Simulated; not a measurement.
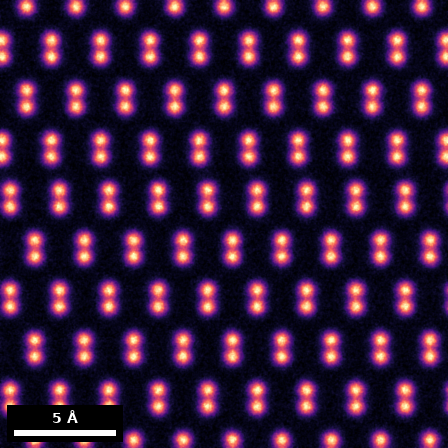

Dark-field STEM-like image of Al (P6_3/mmc, No. 194) along [101]. Simulated incoherent Z contrast: every atom adds Z^1.8 spread by a probe of 0.57 Å full width; channelling and multiple scattering are left out. The probe carries 15 % of its weight in a tail 2.5 times as wide. The display is stretched by a gamma of 0.8; percentages refer to the linear signal. Shot noise was added.

One planar defect was built into the perfect crystal by geometry alone, without relaxation. Host structure: the geometry relaxed with the program, DFT PBEsol, scalar-relativistic, plane waves, PAW; the starting structure was generated, so it need not be a known form of this composition.

Q: Where does the periodic pattern break, and how?

A planar fault (a stacking fault) runs horizontally about 9 Å below the top edge. The part above it is shifted along the boundary by 1/3 of the 2.43 Å repeat of the rows (0.8 Å to the right, the same as 1.6 Å to the left); both parts keep the same orientation.

Run time: the PBEsol cell relaxation behind this (2 atoms in its input) needed 2.1 min of wall time on one thread (processor not recorded). The program was a development build.
